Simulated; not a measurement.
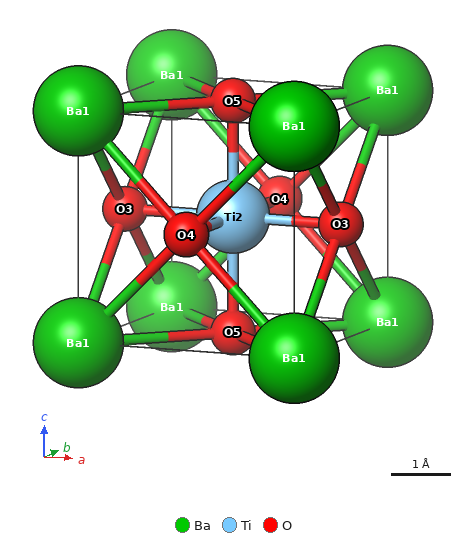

Figure 1. The structure of the first run (ball-and-stick view of the cell of the calculation, seen slightly off an axis; atoms are numbered from 1 in the order of the input).

**BaTiO3: a changed input and its effect**

System: BaTiO3 (5 atoms in the cell).
Method of the first run: DFT PBE, scalar-relativistic, plane waves, PAW, no spin polarisation.

The structure was made by swapping elements on the sites of another compound; it need not be a known phase. Text and figures count atoms from 1; the logs count them from 0 in places.

## The input, the first run
```yaml
crystal:
  lattice:
    - [3.9980645376, 0.0, 0.0]
    - [0.0, 3.9980645376, 0.0]
    - [0.0, 0.0, 3.9980645376]
  atoms:
    - { symbol: Ba, position: [0.0, 0.0, 0.0] }
    - { symbol: Ti, position: [0.5, 0.5, 0.5] }
    - { symbol: O, position: [0.0, 0.5, 0.5] }
    - { symbol: O, position: [0.5, 0.0, 0.5] }
    - { symbol: O, position: [0.5, 0.5, 0.0] }
basis:
  ecutwfc: 420
kpoints:
  mp_grid: { grid: [8, 8, 8] }
hamiltonian:
  xc: pbe
scf:
  occupations: { method: gaussian, width: 0.02 }
output:
  forces: true
  stress: true
  eigenvalues: true
relax:
  adjacent_minimum: "off"
  f_tol: 0.01
  max_steps: 80
  cell: { stress_tol: 0.05 }
```

Launched with:
```bash
dft run input.yaml --threads 1 --pin off --max-ram 2560MiB --backend cpu --events-out ev --progress --plain --runs-dir out
```

Hardware: 1 thread of Intel Xeon @ 2.50GHz (Skylake/Cascade Lake), 32 GiB of memory available, shared host.

## Output, shortened to warnings, some set-up lines, iterations and results (the first run)
```
Basis set: ecut = 420 eV, 1237 PW (Γ), exchange–correlation on 54×54×54 points (8 copies of the dense FFT grid, shifted against one another)
Symmetry: 48 space group operations
k-points: 35 of 512
Initial density: superposition of atomic densities (neutral atoms: chi_scale 0, normalization atom), corrected by the library's trained network
[...]
SCF iter   1: F=—  HF=-10159.558458 eV  |F-HF|=—  |Δ(HF+E_count)|=         —  Δρ=1.57e-3  dr2=7.86e-4  ethr=1.77e-3  ⟨swp⟩=6.3  Hψ=4421  notcnv=0
SCF iter   2: F=—  HF=-10159.558714 eV  |F-HF|=—  |Δ(HF+E_count)|=   2.56e-4  Δρ=7.61e-4  dr2=1.98e-4  ethr=1.96e-6  ⟨swp⟩=2.0  Hψ=1840  notcnv=0  defer=9
SCF iter   3: F=—  HF=-10159.558836 eV  |F-HF|=—  |Δ(HF+E_count)|=   1.22e-4  Δρ=1.03e-4  dr2=1.21e-5  ethr=4.95e-7  ⟨swp⟩=2.8  Hψ=1377  notcnv=0  defer=12
SCF iter   4: F=—  HF=-10159.558104 eV  |F-HF|=—  |Δ(HF+E_count)|=   7.32e-4  Δρ=6.03e-5  dr2=3.10e-6  ethr=3.03e-8  ⟨swp⟩=2.0  Hψ=1505  notcnv=0  defer=12
SCF iter   5: F=—  HF=-10159.558104 eV  |F-HF|=—  |Δ(HF+E_count)|=   2.41e-7  Δρ=2.51e-5  dr2=2.23e-7  ethr=7.74e-9  ⟨swp⟩=2.3  Hψ=1374  notcnv=0  defer=12
[... 40 lines ...]
SCF iter   6: F=—  HF=-10159.566446 eV  |F-HF|=—  |Δ(HF+E_count)|=  8.00e-11  Δρ=1.15e-6  dr2=4.89e-10  ethr=3.06e-12  ⟨swp⟩=1.3  Hψ=885  notcnv=0
SCF iter   7: F=—  HF=-10159.566446 eV  |F-HF|=—  |Δ(HF+E_count)|=  5.28e-11  Δρ=4.69e-7  dr2=8.03e-11  ethr=1.22e-12  ⟨swp⟩=1.4  Hψ=899  notcnv=0
SCF iter   8: F=-10159.566446 eV  HF=-10159.566446 eV  |F-HF|=3.64e-12  |Δ(HF+E_count)|=  9.09e-12  Δρ=1.21e-7  dr2=5.00e-12  ethr=1.00e-12  ⟨swp⟩=4.7  Hψ=2844  notcnv=0
SCF 6 converged in 8 iterations: F = -10159.566446 eV  dr2 = 5.00e-12
relax step   6: F+E_penalty+E_count = -10159.56644609 eV  Δ(F+E_penalty+E_count) = -1.609e-4 eV  max|allowed force component| = 1.512e-29 eV/Å  Δτ_max = 0.0000 Å  P = +0.004 …
basis re-selected at this cell: Δ(F+E_penalty+E_count) = -1.609e-4 eV, ΔP = +0.002 GPa vs the last step (what re-selecting the basis moved, of the pressure what is left beyond the Pulay correction that the steps carried, after the strain that the cell walked since its last selection, with what the …
SCF converged after 8 iterations
Free energy (F): -10159.566446 eV
Harris-Foulkes:  -10159.566446 eV  (|F-HF|=3.64e-12)
Internal energy: -10159.566446 eV  (E = F + TS)
E sigma→0 (E₀):  -10159.566446 eV
Fermi energy:    11.019698 eV
--- Per-component energies (eV) ---
  E_band       = -147.411212
  E_kinetic    = 968.485051
  E_local      = -2108.750141  (includes V_loc(G=0)·N_el)
  E_nonlocal   = 203.316175
  E_hartree    = 821.858764
  E_xc         = -491.134158
  E_vxc        = -545.684361  (∫ρ·V_xc dr)
  E_paw        = -6744.223020  (= ΣΔE_a)
  E_vpaw       = -308.502797  (= ΣTr[D̂ρ^β])
  E_aug_tail   = 0.007357  (compensation charges beyond the density's cutoff)
  E_ewald      = -2809.126474
  E_smearing   = -0.000000  (= −TS)
  E_closure    = -0.000000  (closes the sum)
  Σ components = -10159.566446   (vs F -10159.566446, Δ=0.00e0)
--- Forces (eV/Å), atoms counted from 1 ---
  atom   1  Ba    -0.00000000    -0.00000000    -0.00000000
  atom   2  Ti     0.00000000     0.00000000     0.00000000
  atom   3  O      0.00000000    -0.00000000    -0.00000000
  atom   4  O      0.00000000    -0.00000000     0.00000000
  atom   5  O      0.00000000    -0.00000000     0.00000000
  max |Σ_I F_I| component: 2.96e-29 eV/Å
--- Stress (GPa, compression-positive) ---
        0.003949      -0.000000       0.000000
       -0.000000       0.003949       0.000000
        0.000000       0.000000       0.003949
  P = ⅓ Tr σ = 0.0039 GPa (0.039 kbar)
--- Relaxed structure (4 steps of the walk, 4 accepted, 2 SCFs on fresh bases) ---
  F+E_penalty+E_count = -10159.56644609 eV   max|allowed force component| = 1.512e-29 eV/Å   (the final SCF, on the basis selected at the relaxed cell)
  cell:  # Å, volume = 64.9277 Å³
    - [4.019233506638785, 4.49383653690355e-34, -6.419766481290786e-35]
    - [4.49383653690355e-34, 4.019233506638785, 0.0]
    - [-6.419766481290786e-35, 0.0, 4.019233506638785]
  atoms:
    - { symbol: Ba, position: [-1.2544676337015619e-36, 8.154039609695118e-38, 2.1325949785790295e-37] }
[...]
```

For the second run the input was changed thus:
```diff
-  xc: pbe
+  xc: r2scan
+  n_extra_bands: 4
```

What does this change do to the results?

The total energies belong to different methods, so their difference says nothing on which is more stable or more accurate. The gap on the mesh goes from 1.78 to 2.17 eV. The volume per atom goes from 12.99 to 12.74 Å³. The functional changes from PBE to r2SCAN. The SCF takes 19 iterations over all geometry steps against 38.

## Output, shortened to warnings, some set-up lines, iterations and results (the second run)
```
Warning: basis.ecutwfc = 420 eV is below the records' recommended 500 eV, and the density's cutoff is lower with it unless basis.ecutrho_ratio is high enough to keep the records' density cutoff: compare with a run at a higher cutoff
Basis set: ecut = 420 eV, 1237 PW (Γ), exchange–correlation on 108×108×108 points (64 copies of the dense FFT grid, shifted against one another)
Symmetry: 48 space group operations
k-points: 35 of 512
Initial density: superposition of atomic densities (neutral atoms: chi_scale 0, normalization atom), corrected by the library's trained network
[...]
SCF iter   1: F=—  HF=-10183.684069 eV  |F-HF|=—  |Δ(HF+E_count)|=         —  Δρ=2.18e-2  dr2=3.85e-1  dr2_τ=2.44e-1  ethr=1.77e-3  ⟨swp⟩=6.2  Hψ=4213  notcnv=0
SCF iter   2: F=—  HF=-10183.786991 eV  |F-HF|=—  |Δ(HF+E_count)|=   1.03e-1  Δρ=1.09e-2  dr2=4.41e-2  dr2_τ=1.99e-2  ethr=9.62e-4  ⟨swp⟩=3.7  Hψ=1901  notcnv=0
SCF iter   3: F=—  HF=-10183.781334 eV  |F-HF|=—  |Δ(HF+E_count)|=   5.66e-3  Δρ=3.68e-3  dr2=5.80e-3  dr2_τ=4.22e-4  ethr=1.10e-4  ⟨swp⟩=2.4  Hψ=1336  notcnv=0
SCF iter   4: F=—  HF=-10183.780400 eV  |F-HF|=—  |Δ(HF+E_count)|=   9.34e-4  Δρ=1.47e-3  dr2=9.44e-4  dr2_τ=1.58e-4  ethr=1.45e-5  ⟨swp⟩=2.0  Hψ=1621  notcnv=0
SCF iter   5: F=—  HF=-10183.780258 eV  |F-HF|=—  |Δ(HF+E_count)|=   1.42e-4  Δρ=3.10e-4  dr2=4.62e-5  dr2_τ=3.82e-6  ethr=2.36e-6  ⟨swp⟩=2.5  Hψ=1346  notcnv=0
[... 17 lines ...]
SCF iter   3: F=—  HF=-10183.780671 eV  |F-HF|=—  |Δ(HF+E_count)|=   6.82e-9  Δρ=4.04e-6  dr2=3.12e-9  dr2_τ=1.75e-9  ethr=3.91e-11  ⟨swp⟩=2.4  Hψ=1297  notcnv=0
SCF iter   4: F=—  HF=-10183.780671 eV  |F-HF|=—  |Δ(HF+E_count)|=   2.38e-9  Δρ=5.09e-7  dr2=1.13e-10  dr2_τ=1.80e-11  ethr=7.80e-12  ⟨swp⟩=2.4  Hψ=1341  notcnv=0
SCF iter   5: F=-10183.780671 eV  HF=-10183.780671 eV  |F-HF|=9.09e-12  |Δ(HF+E_count)|=  5.82e-11  Δρ=1.61e-7  dr2=1.19e-11  dr2_τ=1.59e-12  ethr=1.00e-12  ⟨swp⟩=5.0  …
SCF 4 converged in 5 iterations: F = -10183.780671 eV  dr2 = 1.19e-11
relax step   4: F+E_penalty+E_count = -10183.78067115 eV  Δ(F+E_penalty+E_count) = +3.702e-4 eV  max|allowed force component| = 8.677e-30 eV/Å  Δτ_max = 0.0000 Å  P = -0.015 …
basis re-selected at this cell: Δ(F+E_penalty+E_count) = +3.702e-4 eV, ΔP = -0.015 GPa vs the last step (what re-selecting the basis moved, of the pressure what is left beyond the Pulay correction that the steps carried, after the strain that the cell walked since its last selection, with what the …
SCF converged after 5 iterations
Free energy (F): -10183.780671 eV
Harris-Foulkes:  -10183.780671 eV  (|F-HF|=9.09e-12)
Internal energy: -10183.780671 eV  (E = F + TS)
E sigma→0 (E₀):  -10183.780671 eV
Fermi energy:    11.167192 eV
--- Per-component energies (eV) ---
  E_band       = -170.463579
  E_kinetic    = 974.285396
  E_local      = -2083.982014  (includes V_loc(G=0)·N_el)
  E_nonlocal   = 199.039067
  E_hartree    = 814.272364
  E_xc         = -475.582077
  E_vxc        = -604.555316  (∫ρ·V_xc dr)
  E_paw        = -6784.771085  (= ΣΔE_a)
  E_vpaw       = -320.528296  (= ΣTr[D̂ρ^β])
  E_aug_tail   = 0.007474  (compensation charges beyond the density's cutoff)
  E_vtau       = 36.725441  (kinetic-family band-sum trace: ∫τ·v_τ [+ j·A + Jᵃ·Aᵃ] dr)
  E_ewald      = -2826.770931
  E_core_change = -0.278864  (= ΣΔE_core)
  E_smearing   = -0.000000  (= −TS)
  E_closure    = 0.000000  (closes the sum)
  Σ components = -10183.780671   (vs F -10183.780671, Δ=0.00e0)
--- Forces (eV/Å), atoms counted from 1 ---
  atom   1  Ba     0.00000000     0.00000000    -0.00000000
  atom   2  Ti    -0.00000000    -0.00000000    -0.00000000
  atom   3  O     -0.00000000     0.00000000     0.00000000
  atom   4  O      0.00000000    -0.00000000     0.00000000
  atom   5  O      0.00000000     0.00000000     0.00000000
  max |Σ_I F_I| component: 3.16e-30 eV/Å
--- Stress (GPa, compression-positive) ---
       -0.015036      -0.000000      -0.000000
       -0.000000      -0.015036       0.000000
       -0.000000       0.000000      -0.015036
  P = ⅓ Tr σ = -0.0150 GPa (-0.150 kbar)
--- Relaxed structure (3 steps of the walk, 3 accepted, 1 SCFs on fresh bases) ---
  F+E_penalty+E_count = -10183.78067115 eV   max|allowed force component| = 8.677e-30 eV/Å   (the final SCF, on the basis selected at the relaxed cell)
  cell:  # Å, volume = 63.7194 Å³
    - [3.9941458023941196, 1.258405885700286e-34, 3.209883240645393e-35]
    - [1.9003825338293647e-34, 3.9941458023941196, -8.024708101613482e-36]
[...]
```

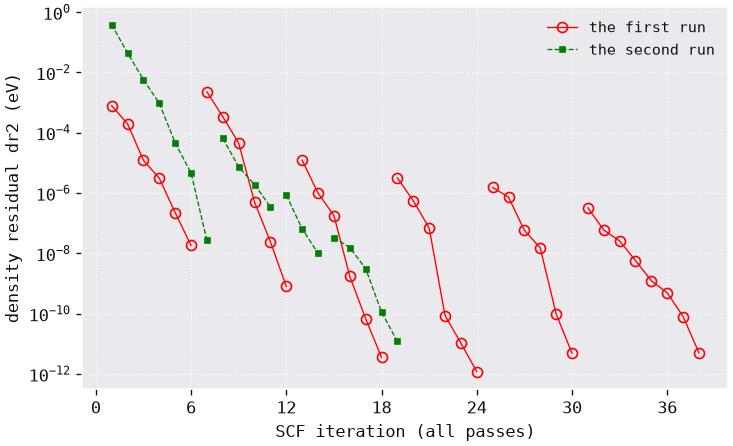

Figure 2. Convergence of the two runs: density residual dr2 against the SCF iteration. A break in a curve parts two SCF passes. The first run takes 38 iterations in all, and the second run takes 19.

## The two runs side by side

```tsv
quantity	the first run	the second run
outcome	converged	converged
free energy per atom (eV)	−2031.9133	−2036.7561
gap on the mesh (eV)	1.78	2.17
pressure (GPa)	0.00	−0.02
volume per atom (Å³)	12.99	12.74
largest force (eV/Å)	0.000	0.000
SCF iterations	38	19
irreducible k-points	35	35
wall time (shared host)	25 s	25 s
```

For the second run: These settings are looser than, or depart from, a standard set-up, so the numbers are not reference values for this system. Warnings: the cutoff is below the recommended one.
